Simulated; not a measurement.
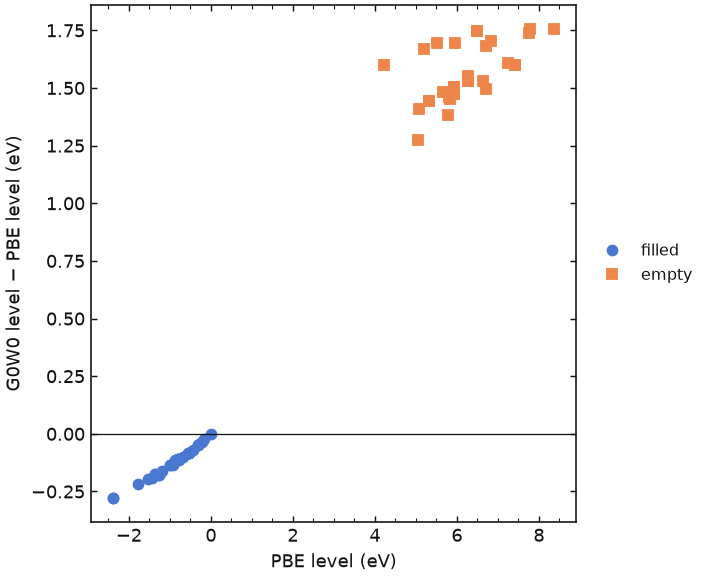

Change of each level from PBE to G0W0 against its PBE energy, both sets counted from their own valence top.

System: wurtzite AlN, space group P6_3mc, 4 atoms in the cell, relaxed with r2SCAN; a = 3.107 Å, c = 4.979 Å (hexagonal axes). Starting point: PBE, built-in PAW set, no spin polarisation, no spin-orbit coupling, 6×6×4 k mesh, 420 eV cutoff, fixed occupations. Many-body step: G0W0 with empty bands 124, screening cutoff 120 eV and frequency treatment contour deformation.

### What does G0W0 do to the gap?

Over the k points that were corrected, the smallest gap goes from 4.23 eV in PBE (direct at Γ) to 5.83 eV in G0W0 (direct at Γ), a change of +1.60 eV (+38 %).

### Is the correction a rigid shift of the empty levels?

Counted from the valence top, the lowest empty level moves by +1.60 eV at Γ, +1.46 eV at M and +1.44 eV at L; over the 15 points that were corrected the shifts run from +1.28 to +1.75 eV: a spread of 0.47 eV on a mean of 1.53 eV, so one scissor shift describes this level only roughly. The top filled level also moves against the valence top, by −0.28 eV at K.

### What are the quasiparticle weights at the band edges?

The quasiparticle weight (renormalisation factor) lies between 0.77 and 0.83 for the top filled and first empty levels.

| k point | PBE direct gap (eV) | G0W0 direct gap (eV) |
| --- | --- | --- |
| Γ | 4.23 | 5.83 |
| M | 6.50 | 8.06 |
| L | 6.69 | 8.31 |

Bands, cutoffs and mesh are finite, so these values aren't at the basis limit.

Run time: the run behind this (4 atoms in its input) needed 34 s of wall time on 4 threads of Intel Xeon Platinum 8259CL (Skylake/Cascade Lake), with a peak memory of 0.54 GiB. The command was `dft run input.yaml --threads 4 --pin off --max-ram 7372MiB --backend cpu --events-out ev --progress --plain --runs-dir out`. The host was shared with other jobs. The program was a development build.
